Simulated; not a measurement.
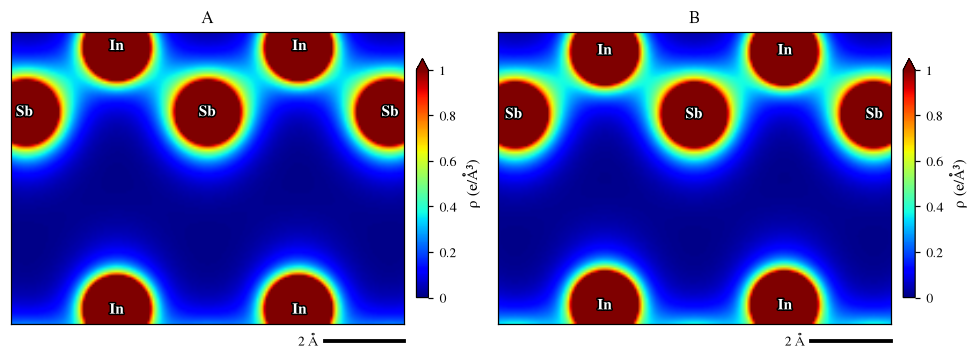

InSb. The valence charge density (pseudo) of two cells that differ in size and shape, on the (11̄0) plane of each (indices in the axes of the calculation cell), at one length scale and on one colour scale; one has 32.6 and the other 34.7 Å³ an atom.

The calculation used DFT, PBE, plane-wave PAW, default files, scalar-relativistic, frozen cores.

The density is the valence pseudo-density of a PAW calculation; it isn't the true density close to the nuclei.

**Which panel shows the smaller cell, and what does the compression change?**

Panel B is the smaller cell, by 6 % in volume. From the larger cell to the smaller, the shortest In–Sb contact goes from 2.82 to 2.77 Å, and the density at its midpoint from 0.35 to 0.38 e/Å³; the pressure goes from 2.2 to 5 GPa.

Run times: of two timed runs behind this (inputs of 2 atoms), the shorter needed 32 s of wall time and the longer 80 s, on one thread of Intel Xeon at 2.5 GHz (Skylake/Cascade Lake). The hosts were shared, and the program was a development build.
